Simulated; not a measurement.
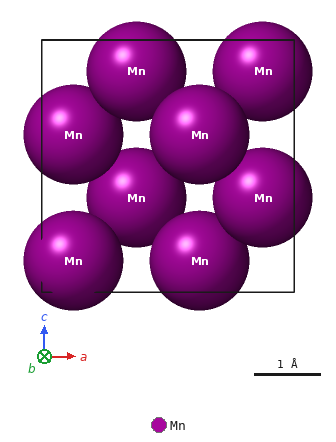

*The structure (spheres-only view of the cell 4 times as large as that of the calculation, set on its symmetry axes, along the b axis). An atom can appear more than once, as a periodic image.*

## Band-structure calculation of Mn

System: Mn (Fd-3m, 2 atoms in the cell).
Method: DFT, PBEsol, PAW with the program's default frozen-core files, scalar-relativistic, spin-polarised.

Its volume is 0.50 times that of the source entry. It belongs to a series of runs on one base structure; here: volume scaled by 0.5, PAW files.

### Log
```
Engine: dft, x86_64-unknown-linux-gnu
Pseudopotentials: kind: paw
Pseudopotential: Mn, paw, valence charge 15, recommended cutoff 420 eV (normal), Mn.paw
Functional definition: PBEsol
  exchange = pbesol_x
  correlation = pbesol_c
Crystal: 2 atoms, lattice volume = 14.552 Å³
Basis set: ecut = 420 eV, 283 PW (Γ), exchange–correlation on 40×40×40 points (8 copies of the dense FFT grid, shifted against one another)
Bands: 22, of which v1, the nominal top of the filled ones, is band 15 counted from 1 (14 counted from 0)
Symmetry: 48 space group operations
Space group: Fd-3m (ITA 227), of the structure as read, at distance tolerance 2.4e-5 Å
Magnetic group: BNS 227.128 (UNI 1630), of the structure as read, at distance tolerance 2.4e-5 Å
k-points: 120 of 3375
Non-local potential: Mn, projectors of the file, l = 0: 3, l = 1: 2, l = 2: 3, l = 3: 1
PAW form: soft (Blöchl's): semilocal exchange-correlation on the pseudo side does not see the compensation charge
PAW frozen core: Mn, regenerated for the run's functional, and the local potential with it (the file was generated under x = pbe(κ = 0.804, μ = 0.2195149727645171), c = pbe(β = 0.06672455060314922))
PAW one-centre angular grid: Mn, 590 points (default); XC on 64 Gauss nodes
Initial density: superposition of atomic densities (chi_scale 0.1, normalization cell)
Starting moments: Σ|m| = 6 μB on 2 of 2 sites
Initial wavefunctions: pseudopotential atomic-orbital guess
Functional: x = pbesol(κ = 0.804, μ = 0.12345679012345678), c = pbesol(β = 0.046)
iter 1 solved again at ethr=1.90e-3 eV; its pass at ethr=3.10e-3 eV (dr2=5.71e-1 eV) is discarded
SCF iter   1: F=—  HF=-7689.705910 eV  |F-HF|=—  |Δ(HF+E_count)|=         —  Δρ=3.42e-1 (↑3.42e-1 ↓2.80e-1)  dr2=5.69e-1  dr2_m=1.27e1  M=1.345 μB ∫|m|=1.345 μB  β_m=0.30  ethr=1.90e-3  ⟨swp⟩=1.0  Hψ=28454  notcnv=0
Mixer restart at iter 1: flushing history
preconditioner: auto → none  [metal: Δε(μ)=0.008 eV  Ē_g=10.082 eV  σ=0.080 eV  W_gap=0.02  n_scr=8 (ndim 8)  ℏωp=36.4 eV  f_vac=0.000  D(μ)=1.92/eV (n_scr^D=26)  sad-step TF]
SCF iter   2: F=—  HF=-7701.153250 eV  |F-HF|=—  |Δ(HF+E_count)|=    1.14e1  Δρ=2.44e-1 (↑2.31e-1 ↓2.44e-1)  dr2=1.69e-1  dr2_m=7.42e0  M=1.048 μB ∫|m|=1.048 μB  β_m=0.65  ethr=1.90e-3  ⟨swp⟩=2.3  Hψ=6633  notcnv=0  defer=3
SCF iter   3: F=—  HF=-7724.489351 eV  |F-HF|=—  |Δ(HF+E_count)|=    2.33e1  Δρ=1.25e-1 (↑1.25e-1 ↓6.10e-2)  dr2=3.06e0  dr2_m=1.89e-1  M=0.184 μB ∫|m|=0.184 μB  β_m=0.54  ethr=5.63e-4  ⟨swp⟩=5.3  Hψ=17553  notcnv=0  defer=68
SCF iter   4: F=—  HF=-7723.364470 eV  |F-HF|=—  |Δ(HF+E_count)|=    1.12e0  Δρ=1.01e-2 (↑7.45e-3 ↓1.01e-2)  dr2=1.21e-2  dr2_m=2.91e-3  M=0.035 μB ∫|m|=0.035 μB  β_m=0.66  ethr=5.63e-4  ⟨swp⟩=3.8  Hψ=13974  notcnv=0  defer=285
SCF iter   5: F=—  HF=-7723.374234 eV  |F-HF|=—  |Δ(HF+E_count)|=   9.76e-3  Δρ=2.91e-3 (↑2.27e-3 ↓2.91e-3)  dr2=1.62e-3  dr2_m=5.70e-5  M=0.006 μB ∫|m|=0.006 μB  β_m=0.71  ethr=4.02e-5  ⟨swp⟩=2.5  Hψ=10177  notcnv=0  defer=282
SCF iter   6: F=—  HF=-7723.381849 eV  |F-HF|=—  |Δ(HF+E_count)|=   7.62e-3  Δρ=1.14e-3 (↑1.14e-3 ↓7.71e-4)  dr2=4.61e-4  dr2_m=9.40e-6  M=0.002 μB ∫|m|=0.002 μB  β_m=0.86  ethr=5.40e-6  ⟨swp⟩=2.5  Hψ=8700  notcnv=0  defer=282
SCF iter   7: F=—  HF=-7723.382755 eV  |F-HF|=—  |Δ(HF+E_count)|=   9.05e-4  Δρ=4.25e-4 (↑4.25e-4 ↓3.32e-4)  dr2=7.43e-5  dr2_m=5.34e-7  M=0.000 μB ∫|m|=0.000 μB  β_m=0.93  ethr=1.54e-6  ⟨swp⟩=2.0  Hψ=6761  notcnv=0  defer=282
SCF iter   8: F=—  HF=-7723.382779 eV  |F-HF|=—  |Δ(HF+E_count)|=   2.44e-5  Δρ=3.38e-5 (↑3.38e-5 ↓3.21e-5)  dr2=5.54e-7  dr2_m=5.05e-9  M=0.000 μB ∫|m|=0.000 μB  β_m=0.96  ethr=2.48e-7  ⟨swp⟩=2.0  Hψ=6883  notcnv=0  defer=282
SCF iter   9: F=—  HF=-7723.382780 eV  |F-HF|=—  |Δ(HF+E_count)|=   7.63e-7  Δρ=2.98e-6 (↑2.98e-6 ↓2.07e-6)  dr2=2.47e-9  dr2_m=1.88e-10  M=0.000 μB ∫|m|=0.000 μB  β_m=0.98  ethr=1.85e-9  ⟨swp⟩=2.3  Hψ=8771  notcnv=0  defer=282
SCF iter  10: F=-7723.382780 eV  HF=-7723.382780 eV  |F-HF|=4.82e-11  |Δ(HF+E_count)|=   2.63e-9  Δρ=4.51e-7 (↑3.63e-7 ↓4.51e-7)  dr2=5.80e-11  dr2_m=8.04e-13  M=-0.000 μB ∫|m|=0.000 μB  ethr=8.24e-12  ⟨swp⟩=11.8  Hψ=39887  notcnv=0
SCF 1 converged in 10 iterations: F = -7723.382780 eV  dr2 = 5.80e-11
  greatest PAW one-centre occupation: 1.013 electrons in one spin orbital (limit 2), on the Mn atom at site 1 (counted from 0), in its partial waves of l = 1
```

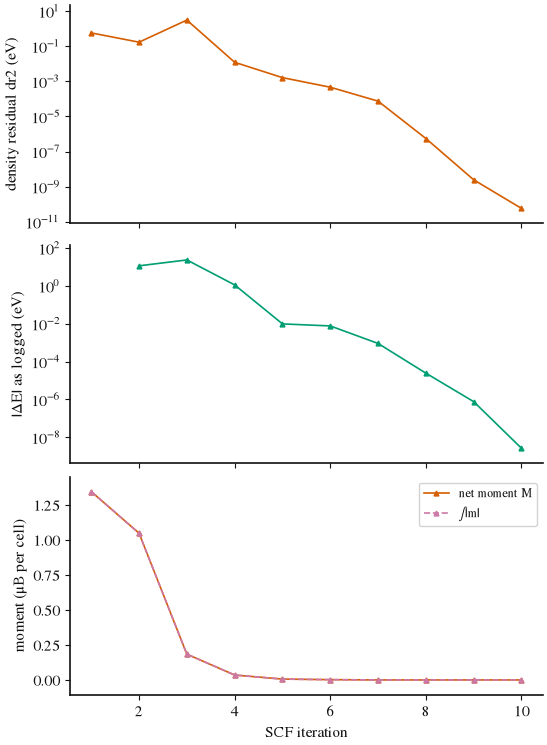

*Convergence of the self-consistent field: density residual dr2, size of the energy change and magnetic moment against the SCF iteration.*

The residual comes down, with one marked jump up, by a factor of about 20, at step 3. The net moment goes from 1.3 to 0.0 μB per cell, and ∫|m| falls to zero.

```
WARN: the starting moments were not kept: the SCF closed with an absolute magnetisation of 3.2e-7 μB, where they sum to 6 μB in size (2 sites). That is at most 0.1 of that sum. Measured as dr2_m measures the in/out step, that magnetisation stands 7.2e-14 eV from none, at or under the dr2_threshold of 1.0e-7 eV: it is no larger than a step whose dr2_m would equal this threshold. The system may hold no moment; this SCF shows only that its start led to no more than that. To try another start: raise the starting moments (crystal.atoms[].spin, magnetization.per_species, magnetization.initial_magnetization, or on a non-collinear deck that types none of these the spinor_matrix: blocks that start its atoms; where the total moment is fixed, keep their sum and leave initial_magnetization as it is; typed ones take the place of any that the run laid by itself, positive ones on a crystal's lanthanoids without a Hubbard term where scf.initial_density.shell_occupations: [] is typed) or, if the notice of its spin-set hold's release reads "site moments contracting" or "site moments show no strong build", lengthen the hold (scf.mixing.spin_hold: { on: { confirm: 4 } }). Each may lead to a state that holds a moment. A second SCF, from the converged charge density, with the starting moments and any scf.initial_density.shell_occupations laid on it anew, would have followed, and was not run: the deck does not ask for one (magnetization.retry_lost_moments is false, the default). To let it run, set magnetization.retry_lost_moments: true and run the deck again, where that key's refused combinations let it; where memory then withholds it, that run's warning says so.
NSCF: frozen V_eff on 57 k-points
SCF converged after 10 iterations
Magnetization: -0.0000 μB (15.0000 up, 15.0000 down)
Absolute magnetization: 0.0000 μB (∫|ρ↑−ρ↓|, with the PAW one-centre terms)
Spin contamination: 0.0000 ħ² per cell (⟨S²⟩ above its minimum at these occupations)
Per-site moments (μB) at R_I (Å): [(-1.1013227740493548e-7, 0.6922393851575541), (-1.1013227737534327e-7, 0.6922393851575541)]
Free energy (F): -7723.382780 eV
Harris-Foulkes:  -7723.382780 eV  (|F-HF|=4.82e-11)
Internal energy: -7723.345941 eV  (E = F + TS)
E sigma→0 (E₀):  -7723.364360 eV
Entropy (-TS):   -0.036838 eV (-18.419 meV/atom)
Fermi energy:    31.979463 eV
--- Per-component energies (eV) ---
  E_band       = -15.327989
  E_kinetic    = 670.254284
  E_local      = -2955.939875  (includes V_loc(G=0)·N_el)
  E_nonlocal   = 525.933358
  E_hartree    = 1344.548210
  E_xc         = -240.081618
  E_vxc        = -309.403341  (∫ρ·V_xc dr)
  E_paw        = -2565.074529  (= ΣΔE_a)
  E_vpaw       = -635.269383  (= ΣTr[D̂ρ^β])
  E_aug_tail   = -0.000019  (compensation charges beyond the density's cutoff)
  E_ewald      = -4503.325052
  E_core_change = 0.339301  (= ΣΔE_core)
  E_smearing   = -0.036838  (= −TS)
  E_closure    = 0.000000  (closes the sum)
  Σ components = -7723.382780   (vs F -7723.382780, Δ=0.00e0)
--- Forces (eV/Å), atoms counted from 1 ---
  atom   1  Mn     0.00000000     0.00000000     0.00000000
  atom   2  Mn    -0.00000000    -0.00000000     0.00000000
  max |Σ_I F_I| component: 1.48e-16 eV/Å
--- Stress (GPa, compression-positive) ---
      434.882047      -0.000000      -0.000000
        0.000000     434.882047      -0.000000
       -0.000000      -0.000000     434.882047
  P = ⅓ Tr σ = 434.8820 GPa (4348.820 kbar)
--- Band table (eV; the first three rows and the last of 240) ---
  k-point 0 ↑: bands = ["-50.1859", "-45.5388", "-19.0475", "-19.0475", "-19.0475", "-15.3469", "-15.3469", "-15.3469", "21.8490", "24.9722", "24.9722", "27.7163", "27.7163", "27.7163", "32.2803", "32.2803", "32.2803", "36.6594", "36.6594", "50.5578", "51.3570", "51.3570"]
  k-point 1 ↑: bands = ["-50.1534", "-45.5856", "-19.0766", "-19.0766", "-19.0507", "-15.3267", "-15.3126", "-15.3126", "22.0077", "24.8941", "24.8941", "27.7065", "27.8609", "27.8609", "32.1314", "32.2319", "32.2319", "36.6551", "36.6551", "49.0732", "51.3850", "51.3850"]
  k-point 2 ↑: bands = ["-50.0579", "-45.7211", "-19.1562", "-19.1562", "-19.0619", "-15.2665", "-15.2186", "-15.2186", "22.4482", "24.7375", "24.7375", "27.7244", "28.1708", "28.1708", "31.6931", "32.1389", "32.1389", "36.6349", "36.6349", "47.5329", "51.4735", "51.4735"]
  k-point 119 ↓: bands = ["-48.2286", "-47.9122", "-20.3316", "-20.2116", "-17.1017", "-16.6511", "-14.0444", "-13.9588", "22.4752", "22.7290", "27.3885", "28.3928", "29.8318", "30.2583", "31.6932", "32.1246", "36.4938", "36.8156", "38.0591", "39.5062", "40.2449", "41.5395"]
--- Löwdin populations: 2 sites ---
  site symbol       q [e]    m [muB]
     0     Mn     14.9331    -0.0000
     1     Mn     14.9331    -0.0000
  spilling = 0.004457 (of n_electrons = 30.000000)
```

### File populations.tsv
```
# site	symbol	l	j	q_up	q_dn
# orbitals = lowdin
# n_electrons = 30.000000
# spilling = 0.004457
0	Mn	0_3S	-	0.989026	0.989026
0	Mn	0_4S	-	0.324154	0.324154
0	Mn	1_3P	-	2.968054	2.968054
0	Mn	2_3D	-	3.185338	3.185338
1	Mn	0_3S	-	0.989026	0.989026
1	Mn	0_4S	-	0.324154	0.324154
1	Mn	1_3P	-	2.968054	2.968054
1	Mn	2_3D	-	3.185338	3.185338
```

### File v_z.tsv
```
# z_ang	v_es[eV]	v_tot_up[eV]	v_tot_dn[eV]
# format = dft-planar-average/11
# xc	pbesol
# density_cutoff_ev	1680
# datasets	Mn=:simpson_from_first_knot:soft:shift=-858434
# lattice	0.000000000	1.937767735	1.937767735
# lattice	1.937767735	0.000000000	1.937767735
# lattice	1.937767735	1.937767735	0.000000000
# sites	2
# site	25	-0.484441934	-0.484441934	-0.484441934
# site	25	0.484441934	0.484441934	0.484441934
0.000000	2.530030e0	-1.534587e1	-1.534587e1
0.137021	3.128240e0	-1.463093e1	-1.463093e1
0.274042	4.824773e0	-1.257519e1	-1.257519e1
0.411063	7.356969e0	-9.449825e0	-9.449825e0
0.548083	1.036328e1	-5.662345e0	-5.662345e0
0.685104	1.349509e1	-1.647557e0	-1.647556e0
0.822125	1.651922e1	2.238385e0	2.238385e0
0.959146	1.940569e1	5.877451e0	5.877451e0
1.096167	2.207003e1	9.121886e0	9.121886e0
1.233188	2.410036e1	1.148736e1	1.148736e1
1.370209	2.488806e1	1.237340e1	1.237340e1
1.507230	2.410036e1	1.148736e1	1.148736e1
1.644250	2.207003e1	9.121886e0	9.121886e0
1.781271	1.940569e1	5.877451e0	5.877451e0
1.918292	1.651922e1	2.238385e0	2.238385e0
2.055313	1.349509e1	-1.647557e0	-1.647556e0
2.192334	1.036328e1	-5.662345e0	-5.662345e0
2.329355	7.356969e0	-9.449825e0	-9.449825e0
2.466376	4.824773e0	-1.257519e1	-1.257519e1
2.603397	3.128240e0	-1.463093e1	-1.463093e1
```

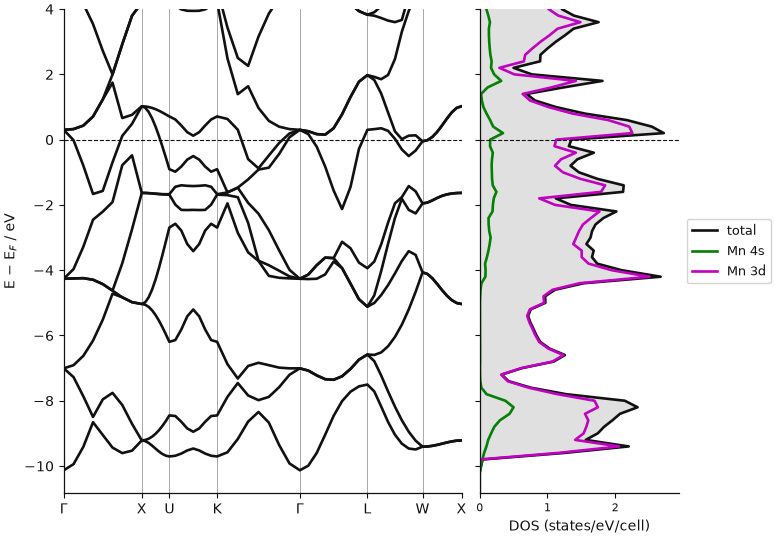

*Band structure along Γ–X–U–K–Γ–L–W–X and density of states (projected on Löwdin-orthogonalised atomic shells), with energies from the Fermi level.*

Bands cross the Fermi level: a metal at this level of theory.

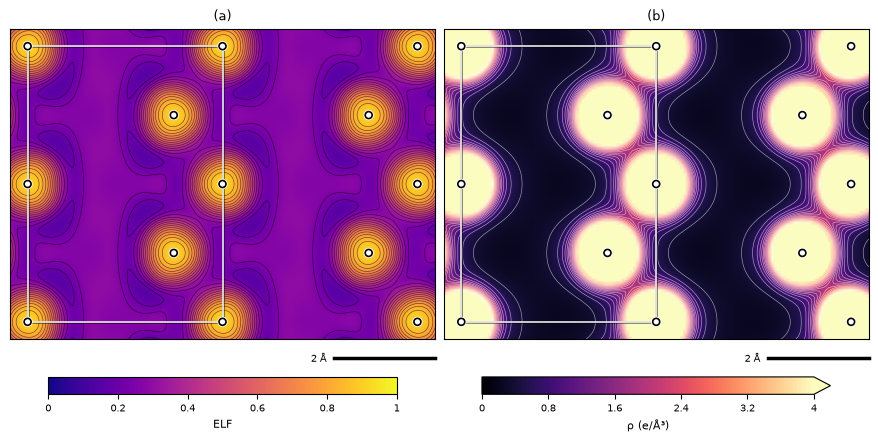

*(a) ELF; (b) valence electron density on the (011) plane of the conventional cell. Circles mark the nuclei in the plane (Mn).*

Mn–Mn (1.68 Å): ρ at the midpoint is about 2 e/Å³; the ELF is about 0.30 at the midpoint (no shared electron pair). Away from the nuclei the density in this plane falls to 0.24 e/Å³ at its lowest. The strong features right at Mn lie inside the PAW spheres (semicore, d or f shells) and say nothing about bonding. In a PAW calculation such maps are meaningful between the atoms, not at the nuclei.

This output came from the following input.

### Input file
```yaml
crystal:
  lattice:
    - [0.0, 1.9377677351, 1.9377677351]
    - [1.9377677351, 0.0, 1.9377677351]
    - [1.9377677351, 1.9377677351, 0.0]
  atoms:
    - { symbol: Mn, position: [-0.125, -0.125, -0.125], spin: 3.0 }
    - { symbol: Mn, position: [0.125, 0.125, 0.125], spin: 3.0 }
magnetization:
  spin_polarized: true
kpoints:
  mp_grid: { grid: [15, 15, 15] }
  band_path:
    path:
      - [0.0, 0.0, 0.0]
      - [0.5, 0.0, 0.5]
      - [0.625, 0.25, 0.625]
      - [0.375, 0.375, 0.75]
      - [0.0, 0.0, 0.0]
      - [0.5, 0.5, 0.5]
      - [0.5, 0.25, 0.75]
      - [0.5, 0.0, 0.5]
    npoints: 8
scf:
  occupations: { method: fermi_dirac, width: 0.08 }
hamiltonian:
  xc: pbesol
  pseudopotentials: { kind: paw }
output:
  forces: true
  stress: true
  eigenvalues: true
  populations: true
  dos: { projected: true, de: 0.2, e_range: [-14, 8] }
  write_density: true
  write_potential: true
  elf: true
  volumetric_format: npy
```

Launch command:
```bash
dft run input.yaml --threads 1 --pin off --max-ram 3072MiB --backend cpu --events-out ev --progress --plain --runs-dir out
```

### Summary

- outcome: converged
- space group (tolerance 0.01 Å): Fd-3m (227)
- electrons treated: 30
- free energy: −7723.3828 eV
- Fermi energy: 31.979 eV
- net moment of the cell: 0.00 μB
- integrated absolute moment: 0.00 μB
- pressure: 434.88 GPa
- electronic character: metal
- largest force (length of the vector): under 0.001 eV/Å
- hardware: 1 thread of Intel Xeon (Granite Rapids), 32 GiB of memory available, shared host
- wall time: 6.1 s
- peak memory: 0.41 GiB

The program warns: starting moments were lost or changed. The cell is under a pressure of 435 GPa at this level, so it is not at its volume of zero pressure.
